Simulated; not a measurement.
DyTe (space group F-43m, No. 216): the input geometry of an electronic-structure calculation (not necessarily at equilibrium); the starting structure was generated, so it need not be a known form of this composition.

Space group F-43m (No. 216). a = 6.970 Å, b = 6.970 Å, c = 6.970 Å, α = 90.00°, β = 90.00°, γ = 90.00°
```json
{"atom": "Dy", "site": "4a", "symmetry": "-43m", "x": "0.0000", "y": "0.0000", "z": "0.0000"}
{"atom": "Te", "site": "4d", "symmetry": "-43m", "x": "0.2500", "y": "0.2500", "z": "0.7500"}
```

Bonds are taken as Dy–Te below 3.4 Å; no other contact counts. Simplification: prune 0- and 1-connected atoms, fold 2-connected ones into links.

Derive the underlying net.

The result is a uninodal 4-connected, three-periodic net: Dy and Te are 4-connected nodes. It is the dia net, known from diamond, zinc blende and cristobalite. It is a single net, without interpenetration.

| node | links | point symbol | coordination sequence |
| --- | --- | --- | --- |
| Dy and Te | 4 | 6^6 | 4 12 24 42 64 |

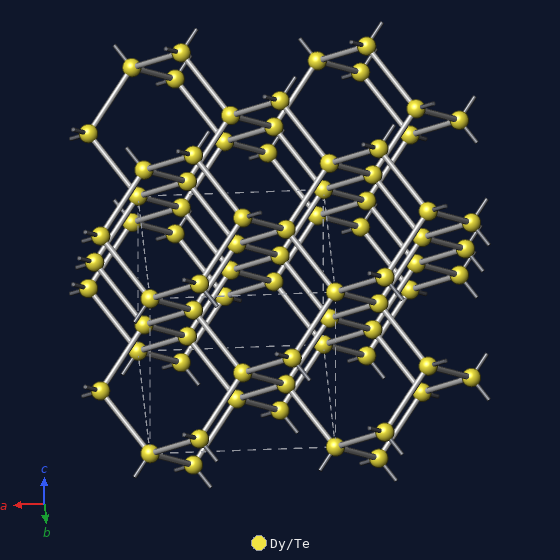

Nodes are coloured by topological kind. Short stubs are edges that leave the cut-out.

Time and hardware: the run behind this (2 atoms in its input, 2 SCF iterations) took 21 s of wall time on 4 threads (processor not recorded). The program was a development build.
